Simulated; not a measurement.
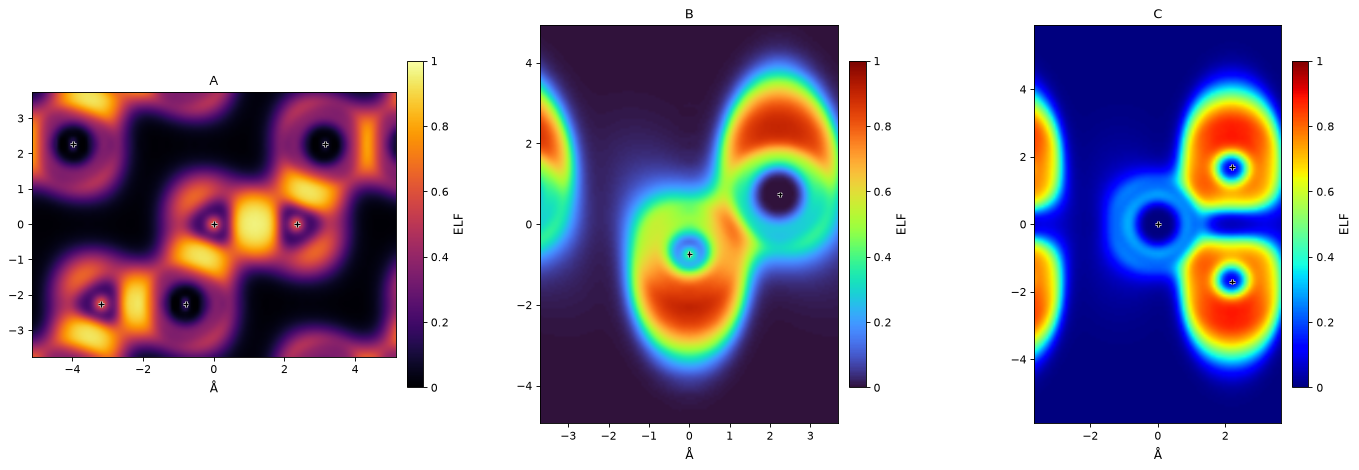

The ELF of 3 systems, each on a plane through atoms (crosses mark nuclei in the plane).

These are results of DFT, r2SCAN, plane waves, PAW, not measurements.

System 1: SiGe, the (110) plane of the conventional cell. Space group P3m1; started from the ordered alloy on diamond lattice prototype, which need not be the ambient phase.

```cif
data_structure
_symmetry_space_group_name_H-M 'P 1'
_symmetry_Int_Tables_number 1
_cell_length_a 3.9252
_cell_length_b 3.9252
_cell_length_c 9.5923
_cell_angle_alpha 90.000
_cell_angle_beta 90.000
_cell_angle_gamma 120.000
_cell_volume 127.99
loop_
_atom_site_label
_atom_site_type_symbol
_atom_site_fract_x
_atom_site_fract_y
_atom_site_fract_z
_atom_site_occupancy
Si1 Si 0.00000 0.00000 0.00185 1
Si2 Si 0.66667 0.33333 0.66814 1
Ge1 Ge 0.33333 0.66667 0.32933 1
Ge2 Ge 0.66667 0.33333 0.91844 1
Ge3 Ge 0.33333 0.66667 0.58568 1
Si3 Si 0.00000 0.00000 0.24656 1
```

System 2: SnSe2 (slab), the (110) plane of the calculation cell, a cut from vacuum to vacuum. Started from the 2H monolayer prototype, which need not be the ambient phase; changed on purpose from its base cell (hydrostatic strain +1.5%).

```cif
data_structure
_symmetry_space_group_name_H-M 'P 1'
_symmetry_Int_Tables_number 1
_cell_length_a 3.8163
_cell_length_b 3.8163
_cell_length_c 30.5319
_cell_angle_alpha 90.000
_cell_angle_beta 90.000
_cell_angle_gamma 120.000
_cell_volume 385.10
loop_
_atom_site_label
_atom_site_type_symbol
_atom_site_fract_x
_atom_site_fract_y
_atom_site_fract_z
_atom_site_occupancy
Sn1 Sn 0.33333 0.66667 0.29477 1
Se1 Se 0.66667 0.33333 0.35046 1
Se2 Se 0.66667 0.33333 0.23908 1
```

System 3: SbAs (slab), the (110) plane of the calculation cell, a cut from vacuum to vacuum. Started from the buckled honeycomb monolayer prototype, which need not be the ambient phase; changed on purpose from its base cell (uniaxial y strain +2.5%).

Match each panel to its system.

Panel A is system 1, SiGe: the plane holds Si and Ge. Si–Si (2.35 Å): the ELF peaks at about 0.95 between the atoms: localised, covalent bonding. Panel B is system 3, SbAs: the plane holds As and Sb. Sb–As (2.68 Å): the ELF peaks at about 0.75 between the atoms; a covalent bond. Panel C is system 2, SnSe2: the plane holds Sn and Se. Sn–Se (2.78 Å): the ELF is about 0.60 at the midpoint.

Wall time of the runs: r2SCAN single point (2 runs, 2 to 3 atoms), 17 to 25 s each; r2SCAN relaxation (6 atoms), 28 s. They ran on 4 threads of Arm Neoverse V2. Launch command of the longest: `dft run input.yaml --threads 4 --pin off --max-ram 6451MiB --backend cpu --events-out ev --progress --plain --runs-dir out`. This isn't a like-for-like benchmark. The hosts were shared with other jobs. The program was a development build.
